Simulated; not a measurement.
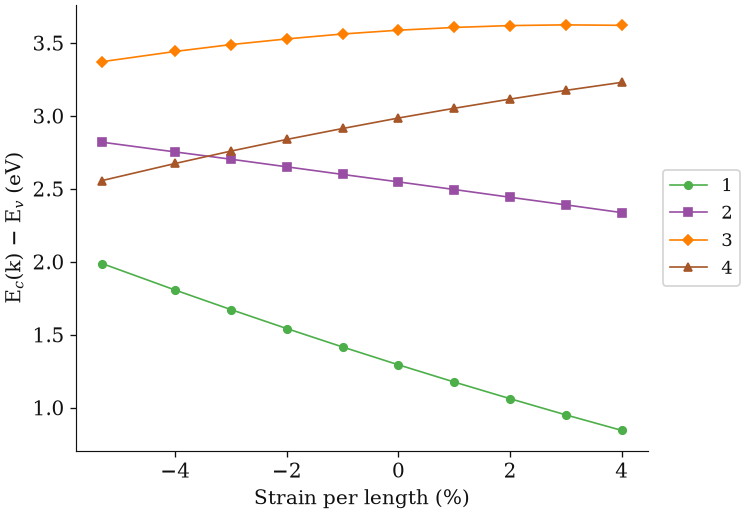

Lowest conduction level at each named k point, counted from the valence-band top at Γ. The names follow the standardised cell of this lattice; in reduced coordinates of the cell that was run, L is (0, 0, 0.5), X is (−0.5, −0.5, 0) and U is (−0.375, −0.375, 0.25). The curves are numbered.

System: zincblende ZnSe, space group F-43m (No. 216), 2 atoms in the primitive cell, relaxed with r2SCAN; unstrained, cubic a = 5.665 Å. All lengths are scaled by the strain listed; symmetry fixes the atoms. Points keep the names and reduced coordinates of the unstrained primitive cell. Method: PBE, built-in PAW set, no spin polarisation, no spin-orbit coupling, 8×8×8 k mesh, 420 eV cutoff, Fermi-Dirac smearing of 0.02 eV.

### Which curve belongs to which k point: L, U, X and Γ?

1 is Γ; 2 is L; 3 is U; 4 is X. Γ falls by 1.15 eV, L falls by 0.48 eV, X rises by 0.67 eV and U rises by 0.25 eV.

### Which of these conduction levels is lowest, and does that change?

The lowest is the one at Γ, over the whole range, so among these points the gap stays direct.

Spin-orbit coupling is left out, which matters for Se. LDA, GGA and most meta-GGA functionals understate gaps.

Run times: 10 timed runs behind this (PBE single point; inputs of 2 atoms) took 0.93 to 1.2 s of wall time each (median 1.1 s), on 2 to 4 threads of AMD EPYC 7R13 (Zen 3), where recorded. Launch command of the longest: `dft run input.yaml --threads 2 --pin off --max-ram 20275MiB --backend cpu --events-out ev --progress --plain --runs-dir out`. Some hosts were shared, and the program was a development build.
